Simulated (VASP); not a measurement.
**Run report: La$_{2}$O$_{3}$, geometry relaxation (part 2 of 3)**

Continued. System: La$_{2}$O$_{3}$ (5 atoms in the cell). Method: Kohn-Sham DFT of a periodic cell, PBEsol, VASP PAW PBE potentials, recommended, no spin polarisation (VASP 6.6.1); cutoff 600 eV, 8×8×6 k-mesh, Gaussian smearing of 0.02 eV. The structure was built on a prototype by a generator; it need not be a known phase.

Geometry of the input (Å; fractional positions):
```
3.9200  0.0000  0.0000
-1.9600  3.3948  0.0000
0.0000  0.0000  6.1000
La 0.3333  0.6667  0.2450
La 0.6667  0.3333  0.7550
O  0.0000  0.0000  0.0000
O  0.3333  0.6667  0.6450
O  0.6667  0.3333  0.3550
```

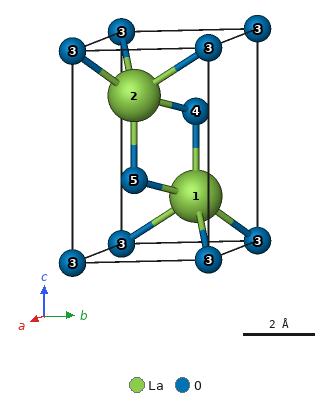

Figure 1. The input geometry (ball-and-stick view of the cell of the calculation, seen slightly off an axis; atoms are numbered from 1 in the order of the input).

### Parts of OUTCAR, continued
```
   NGX = 15   NGY = 15   NGZ = 25

--------------------------------------- Ionic step        1  -------------------------------------------

 number of electron      40.0000000 magnetization

 Free energy of the ion-electron system (eV)
  ---------------------------------------------------
  ext. energy  EPLUGINS =         0.00000000
  ---------------------------------------------------
  free energy    TOTEN  =       -43.70459774 eV

  energy without entropy =      -43.70459774  energy(sigma->0) =      -43.70459774

------------------------ aborting loop because EDIFF is reached ----------------------------------------

  FORCE on cell =-STRESS in cart. coord.  units (eV):
  Direction    XX          YY          ZZ          XY          YZ          ZX
  --------------------------------------------------------------------------------------
  -------------------------------------------------------------------------------------
  Total       -1.3066061     -1.3066061     -1.2827171     -0.0000000      0.0000000      0.0000000
  in kB      -25.7882964    -25.7882964    -25.3168035     -0.0000000      0.0000000      0.0000000
  external PRESSURE =     -25.6311321 kB  Pullay stress =       0.0000000 kB

 VOLUME and BASIS-vectors are now :
 -----------------------------------------------------------------------------
  energy-cutoff  :      600.00
  volume of cell :       81.18
      direct lattice vectors                 reciprocal lattice vectors
     3.920000000  0.000000000  0.000000000     0.255102041  0.147283232  0.000000000
    -1.960000000  3.394819580  0.000000000     0.000000000  0.294566464  0.000000000
     0.000000000  0.000000000  6.100000000     0.000000000  0.000000000  0.163934426

 POSITION                                       TOTAL-FORCE (eV/Angst)
 -----------------------------------------------------------------------------------
     -0.00000      2.26321      1.49450        -0.000000      0.000000      0.231886
      1.96000      1.13161      4.60550        -0.000000      0.000000     -0.231886
      0.00000      0.00000      0.00000         0.000000      0.000000      0.000000
     -0.00000      2.26321      3.93450        -0.000000      0.000000      0.065885
      1.96000      1.13161      2.16550         0.000000      0.000000     -0.065885
 -----------------------------------------------------------------------------------
    total drift:                               -0.000000      0.000000     -0.000000

  FREE ENERGIE OF THE ION-ELECTRON SYSTEM (eV)
  ---------------------------------------------------
  free  energy   TOTEN  =       -43.7045977359 eV

  energy  without entropy=      -43.7045977359  energy(sigma->0) =      -43.70459774

--------------------------------------- Ionic step        2  -------------------------------------------

 number of electron      40.0000002 magnetization

------------------------ aborting loop because EDIFF is reached ----------------------------------------

  FORCE on cell =-STRESS in cart. coord.  units (eV):
  Direction    XX          YY          ZZ          XY          YZ          ZX
  --------------------------------------------------------------------------------------
  -------------------------------------------------------------------------------------
  Total        1.7640453      1.7640453      1.1706229     -0.0000000      0.0000000      0.0000000
  in kB       36.1589647     36.1589646     23.9951387     -0.0000000      0.0000000      0.0000000
  external PRESSURE =      32.1043560 kB  Pullay stress =       0.0000000 kB

 VOLUME and BASIS-vectors are now :
 -----------------------------------------------------------------------------
  energy-cutoff  :      600.00
  volume of cell :       78.16
      direct lattice vectors                 reciprocal lattice vectors
     3.870581231 -0.000000000  0.000000000     0.258359130  0.149163713  0.000000000
    -1.935290615  3.352021670  0.000000000     0.000000000  0.298327427  0.000000000
     0.000000000  0.000000000  6.024504353     0.000000000  0.000000000  0.165988759

 POSITION                                       TOTAL-FORCE (eV/Angst)
 -----------------------------------------------------------------------------------
     -0.00000      2.23468      1.48705        -0.000000     -0.000000     -0.327274
      1.93529      1.11734      4.53745         0.000000      0.000000      0.327274
      0.00000     -0.00000      0.00000         0.000000      0.000000     -0.000000
     -0.00000      2.23468      3.88894        -0.000000      0.000000     -0.056559
      1.93529      1.11734      2.13556         0.000000      0.000000      0.056559
 -----------------------------------------------------------------------------------
    total drift:                               -0.000000      0.000000     -0.000000

  FREE ENERGIE OF THE ION-ELECTRON SYSTEM (eV)
  ---------------------------------------------------
  free  energy   TOTEN  =       -43.6994514495 eV

  energy  without entropy=      -43.6994514495  energy(sigma->0) =      -43.69945145

--------------------------------------- Ionic step        3  -------------------------------------------

 number of electron      40.0000002 magnetization

------------------------ aborting loop because EDIFF is reached ----------------------------------------

  FORCE on cell =-STRESS in cart. coord.  units (eV):
  Direction    XX          YY          ZZ          XY          YZ          ZX
  --------------------------------------------------------------------------------------
  -------------------------------------------------------------------------------------
  Total        0.0700668      0.0700668     -0.1847743      0.0000000      0.0000000      0.0000000
  in kB        1.4071638      1.4071638     -3.7108555      0.0000000      0.0000000      0.0000000
  external PRESSURE =      -0.2988426 kB  Pullay stress =       0.0000000 kB

 VOLUME and BASIS-vectors are now :
 -----------------------------------------------------------------------------
  energy-cutoff  :      600.00
  volume of cell :       79.78
      direct lattice vectors                 reciprocal lattice vectors
     3.897197873 -0.000000000  0.000000000     0.256594618  0.148144972  0.000000000
    -1.948598937  3.375072359  0.000000000     0.000000000  0.296289944  0.000000000
     0.000000000  0.000000000  6.065165840     0.000000000  0.000000000  0.164875953

 POSITION                                       TOTAL-FORCE (eV/Angst)
 -----------------------------------------------------------------------------------
     -0.00000      2.25005      1.49102        -0.000000     -0.000000     -0.016227
      1.94860      1.12502      4.57414        -0.000000      0.000000      0.016227
     -1.94860      3.37507      0.00000         0.000000      0.000000      0.000000
     -0.00000      2.25005      3.91347         0.000000      0.000000      0.009411
      1.94860      1.12502      2.15170        -0.000000     -0.000000     -0.009411
 -----------------------------------------------------------------------------------
    total drift:                                0.000000      0.000000      0.000000

  FREE ENERGIE OF THE ION-ELECTRON SYSTEM (eV)
  ---------------------------------------------------
  free  energy   TOTEN  =       -43.7173277052 eV

  energy  without entropy=      -43.7173277052  energy(sigma->0) =      -43.71732771

--------------------------------------- Ionic step        4  -------------------------------------------

 number of electron      40.0000002 magnetization

------------------------ aborting loop because EDIFF is reached ----------------------------------------

  FORCE on cell =-STRESS in cart. coord.  units (eV):
  Direction    XX          YY          ZZ          XY          YZ          ZX
  --------------------------------------------------------------------------------------
  -------------------------------------------------------------------------------------
  Total        0.0951941      0.0951941     -0.1650833      0.0000000      0.0000000      0.0000000
  in kB        1.9124673      1.9124673     -3.3165543      0.0000000      0.0000000      0.0000000
  external PRESSURE =       0.1694601 kB  Pullay stress =       0.0000000 kB

 VOLUME and BASIS-vectors are now :
 -----------------------------------------------------------------------------
  energy-cutoff  :      600.00
  volume of cell :       79.75
      direct lattice vectors                 reciprocal lattice vectors
     3.896741830 -0.000000000  0.000000000     0.256624648  0.148162310  0.000000000
    -1.948370915  3.374677414  0.000000000     0.000000000  0.296324619  0.000000000
     0.000000000  0.000000000  6.064469156     0.000000000  0.000000000  0.164894894

 POSITION                                       TOTAL-FORCE (eV/Angst)
 -----------------------------------------------------------------------------------
     -0.00000      2.24978      1.49095         0.000000      0.000000     -0.020408
      1.94837      1.12489      4.57351         0.000000     -0.000000      0.020408
      0.00000     -0.00000      0.00000         0.000000      0.000000      0.000000
     -0.00000      2.24978      3.91305        -0.000000      0.000000      0.008092
      1.94837      1.12489      2.15142         0.000000     -0.000000     -0.008092
 -----------------------------------------------------------------------------------
    total drift:                                0.000000      0.000000      0.000000

  FREE ENERGIE OF THE ION-ELECTRON SYSTEM (eV)
  ---------------------------------------------------
  free  energy   TOTEN  =       -43.7173246472 eV

  energy  without entropy=      -43.7173246472  energy(sigma->0) =      -43.71732465

--------------------------------------- Ionic step        5  -------------------------------------------

 number of electron      40.0000002 magnetization

------------------------ aborting loop because EDIFF is reached ----------------------------------------

  FORCE on cell =-STRESS in cart. coord.  units (eV):
  Direction    XX          YY          ZZ          XY          YZ          ZX
  --------------------------------------------------------------------------------------
  -------------------------------------------------------------------------------------
  Total        0.0714528      0.0714528     -0.0945081      0.0000000      0.0000000     -0.0000000
  in kB        1.4362944      1.4362944     -1.8997357      0.0000000      0.0000000     -0.0000000
  external PRESSURE =       0.3242844 kB  Pullay stress =       0.0000000 kB

 VOLUME and BASIS-vectors are now :
 -----------------------------------------------------------------------------
  energy-cutoff  :      600.00
  volume of cell :       79.71
      direct lattice vectors                 reciprocal lattice vectors
     3.898935988 -0.000000000  0.000000000     0.256480230  0.148078930  0.000000000
    -1.949467994  3.376577611  0.000000000     0.000000000  0.296157860  0.000000000
     0.000000000  0.000000000  6.054295274     0.000000000  0.000000000  0.165171990

 POSITION                                       TOTAL-FORCE (eV/Angst)
 -----------------------------------------------------------------------------------
     -0.00000      2.25105      1.48780        -0.000000      0.000000     -0.019595
      1.94947      1.12553      4.56649        -0.000000     -0.000000      0.019595
      0.00000     -0.00000      0.00000         0.000000      0.000000      0.000000
     -0.00000      2.25105      3.90690        -0.000000      0.000000      0.014560
      1.94947      1.12553      2.14740         0.000000     -0.000000     -0.014560
 -----------------------------------------------------------------------------------
    total drift:                               -0.000000     -0.000000     -0.000000

  FREE ENERGIE OF THE ION-ELECTRON SYSTEM (eV)
  ---------------------------------------------------
  free  energy   TOTEN  =       -43.7176688853 eV

  energy  without entropy=      -43.7176688853  energy(sigma->0) =      -43.71766889

--------------------------------------- Ionic step        6  -------------------------------------------

 number of electron      40.0000002 magnetization

------------------------ aborting loop because EDIFF is reached ----------------------------------------

  FORCE on cell =-STRESS in cart. coord.  units (eV):
  Direction    XX          YY          ZZ          XY          YZ          ZX
  --------------------------------------------------------------------------------------
  -------------------------------------------------------------------------------------
  Total        0.0130928      0.0130928      0.0380378      0.0000000     -0.0000000      0.0000000
  in kB        0.2634702      0.2634702      0.7654488      0.0000000     -0.0000000      0.0000000
  external PRESSURE =       0.4307964 kB  Pullay stress =       0.0000000 kB

 VOLUME and BASIS-vectors are now :
 -----------------------------------------------------------------------------
  energy-cutoff  :      600.00
  volume of cell :       79.62
      direct lattice vectors                 reciprocal lattice vectors
     3.903245235 -0.000000000  0.000000000     0.256197072  0.147915449  0.000000000
    -1.951622617  3.380309528  0.000000000     0.000000000  0.295830897  0.000000000
     0.000000000  0.000000000  6.034314136     0.000000000  0.000000000  0.165718916

 POSITION                                       TOTAL-FORCE (eV/Angst)
 -----------------------------------------------------------------------------------
     -0.00000      2.25354      1.48162         0.000000      0.000000     -0.014998
      1.95162      1.12677      4.55270        -0.000000      0.000000      0.014998
      0.00000     -0.00000      0.00000        -0.000000      0.000000      0.000000
     -0.00000      2.25354      3.89481         0.000000     -0.000000      0.026776
      1.95162      1.12677      2.13950        -0.000000      0.000000     -0.026776
 -----------------------------------------------------------------------------------
    total drift:                               -0.000000      0.000000      0.000000

  FREE ENERGIE OF THE ION-ELECTRON SYSTEM (eV)
  ---------------------------------------------------
  free  energy   TOTEN  =       -43.7179230571 eV

  energy  without entropy=      -43.7179230571  energy(sigma->0) =      -43.71792306

--------------------------------------- Ionic step        7  -------------------------------------------

 number of electron      40.0000002 magnetization

------------------------ aborting loop because EDIFF is reached ----------------------------------------
```

Timing: the PBEsol cell relaxation behind this (5 atoms in its input) took 4.1 min of wall time on 2 MPI ranks of Intel Xeon Platinum 8488C (Sapphire Rapids). The command was `mpirun -np 2 vasp_std > vasp.out`. The host was shared, so the time is rough.
